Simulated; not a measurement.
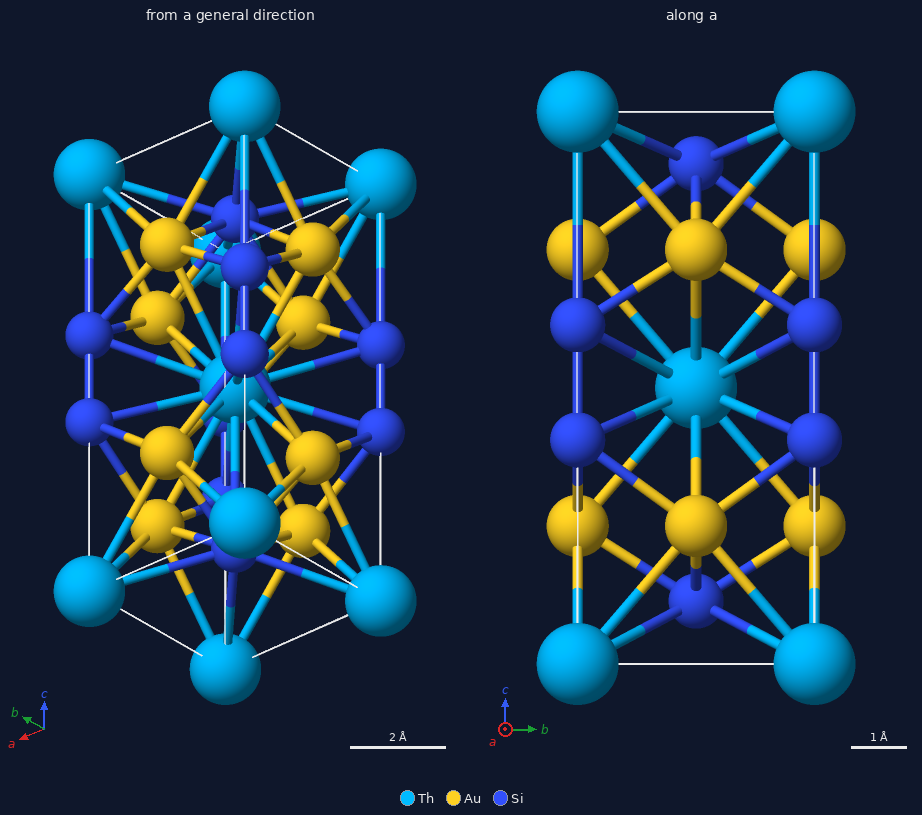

The image is a ball-and-stick drawing of a crystal, viewed from a general direction and along the a axis. Thin lines show the conventional unit cell, with boundary atoms drawn in all their periodic places.

### What is the chemical formula?

ThSi2Au2. The cell holds 2 Th, 4 Si, 4 Au, counting shared atoms by their share.

### State the lattice type.

Body-centred tetragonal.

### Give the space group.

I4mm (No. 107), with Th on 2a, Au on 4b, Si on 2a and Si on 2a.

It goes back to a structure type known for this compound. The cell was then strained or its atoms displaced on purpose. It was run through an electronic-structure code as a DFT input.

At this level of theory the cell isn't at rest (force components up to 3.2 eV/Å), so its distances can differ from those at equilibrium, the more so the softer the solid.

A run of the PBE single point behind this (5 atoms in its input) needed 7.9 s of wall time on 4 threads of Arm Neoverse V2, with a peak memory of 0.56 GiB. The host was shared, so the time is rough. The program was a development build.
